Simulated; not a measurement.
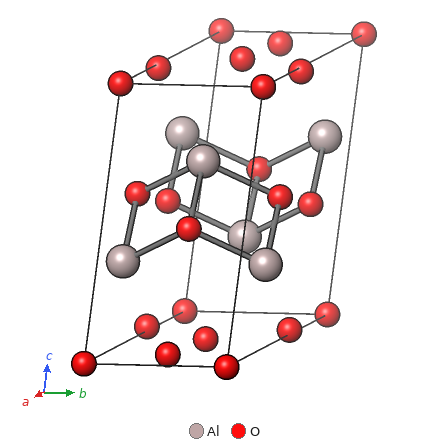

System: Al₂O₅, space group C2/m (No. 12) (cell built by us, not taken from a database). The picture shows the conventional cell.

Structure:
```
CELL_PARAMETERS angstrom
4.87576 -1.49258 -0.88429
4.87576 1.49258 -0.88429
-5.24900 0.00000 6.41616
ATOMIC_POSITIONS crystal
Al 0.41279 0.41279 0.68595
Al 0.58721 0.58721 0.31405
O 0.63488 0.63488 0.01660
O 0.36512 0.36512 0.98340
O 0.00000 0.00000 0.00000
O 0.12294 0.12294 0.45591
O 0.87706 0.87706 0.54409
```

Calculation: infrared-active and silent optical phonons at the zone centre of an insulator with atoms at rest in the given cell, intensity summed over the level, zero macroscopic field, imaginary frequencies are negative; PAW. Level: PBEsol, no spin polarisation.

wave cutoff 420 eV; k mesh 12×12×8; occupations fixed; pressure 0 GPa.

Predict the infrared spectrum of the zone-centre phonons.

Two modes are imaginary, the softest at 594.5i cm⁻¹, so the structure is dynamically unstable. The strongest infrared line is at 776.1 cm⁻¹, followed by 731.3 (59 % of it), 523.3 (50 % of it) and 304.3 (38 % of it).

```csv
frequency (cm⁻¹),infrared ((D/Å)²/amu)
-594.5,228
-49.2,0.935
36.0,2.94
116.9,0
304.3,8.57
317.2,0
321.8,0
340.6,0
396.2,1.84
415.6,0
510.4,0
523.3,11.4
585.2,0
588.8,6.38
731.3,13.5
776.1,22.7
797.2,0
826.3,0
```

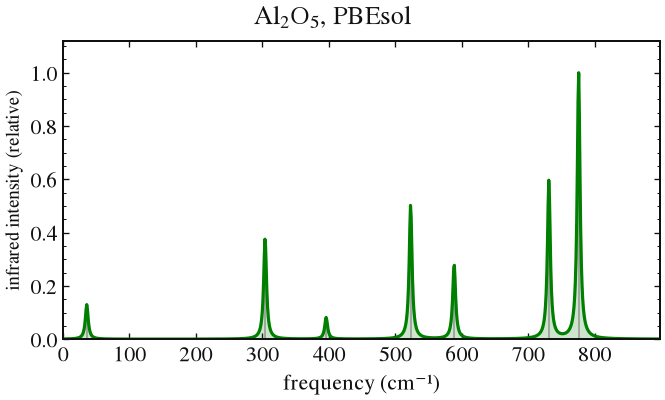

Lines are broadened by Lorentzians of 5.1 cm⁻¹ full width; the spectrum is scaled to its strongest line. These are zero-field (TO) frequencies; inactive modes don't show. Modes with imaginary frequency are left out of the spectrum.

Keep in mind: a crossing between the sampled k points may be missed; response not fully shown to be converged on the k mesh.

The PBEsol phonon run behind this took 13 min of wall time on 4 threads of Intel Xeon Platinum 8259CL (Skylake/Cascade Lake), with a peak memory of 4.7 GiB. The command was `dft run input.yaml --threads 4 --pin off --max-ram 12288MiB --backend cpu --events-out ev --progress --plain --runs-dir out`. The host was shared, so the time is rough. The program was a development build.
